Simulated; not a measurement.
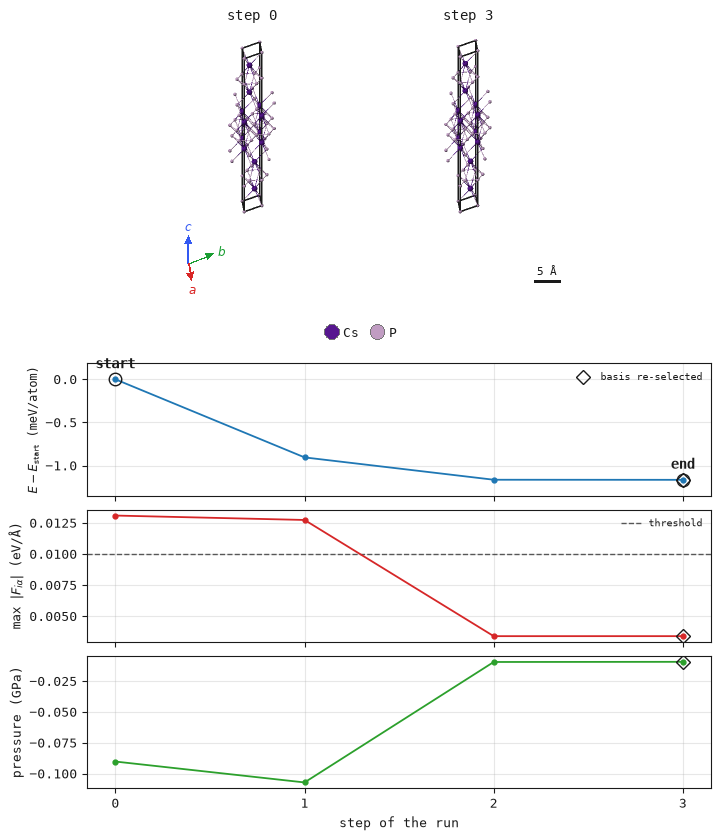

First and last geometry of a relaxation of crystalline Cs$_{2}$P$_{3}$ (built on the tetradymite_166 type), with the history of the run. Style: ball-and-stick. Shown: the conventional cell (3 times the calculation's cell), from a free direction. Lengths and directions refer to the drawn axes.

Case: tetradymite type (R-3m, No. 166).

The calculation used DFT PBE, scalar-relativistic, plane waves, PAW. Set-up: plane-wave cutoff 420 eV; k-point mesh 12 × 12 × 12; occupations gaussian; smearing width 0.1 eV; no spin polarisation; cell and atoms relaxed; force threshold 0.01 eV/Å; at most 80 steps.

Question: Read the history and describe the run.

Answer: It converged. After 2 accepted moves (3 points after the start) the energy has fallen by 1.2 meV per atom. Largest force component: 0.013 eV/Å at the start, 0.0034 eV/Å at the end. Pressure: −0.09 GPa at the start and −0.01 GPa at the end. The SCF was repeated once at an unchanged geometry on a basis and grid sized afresh for the cell, which shifted the energy by less than 0.05 meV per atom at most. No atom moves by more than 0.005 Å relative to the cell. Cell: a = b 4.138 → 4.108 Å (−0.7 %), c 33.723 → 34.095 Å (+1.1 %). Volume −0.4 %. Some distances before and after: Cs–P 3.799 → 3.820 Å, P–P 2.389 → 2.372 Å, Cs–P 3.575 → 3.583 Å. The space group stays R-3m (No. 166).

```
step  E − E(0), meV/atom  largest force component, eV/Å  pressure, GPa  volume, Å³/atom                      note
   0                0.00                         0.0131          -0.09           33.343                          
   1               -0.90                         0.0127          -0.11           33.359                          
   2               -1.16                         0.0034          -0.01           33.226                          
   3               -1.16                         0.0034          -0.01           33.226  same geometry, new basis
```

Time and hardware: the PBE cell relaxation behind this (5 atoms in its input) took 3.4 min of wall time on one thread of Arm Neoverse V1, with a peak memory of 0.81 GiB. Launch command: `dft run input.yaml --threads 1 --pin off --max-ram 2560MiB --backend cpu --events-out ev --progress --plain --runs-dir out`. The host was shared with other jobs. The program was a development build.
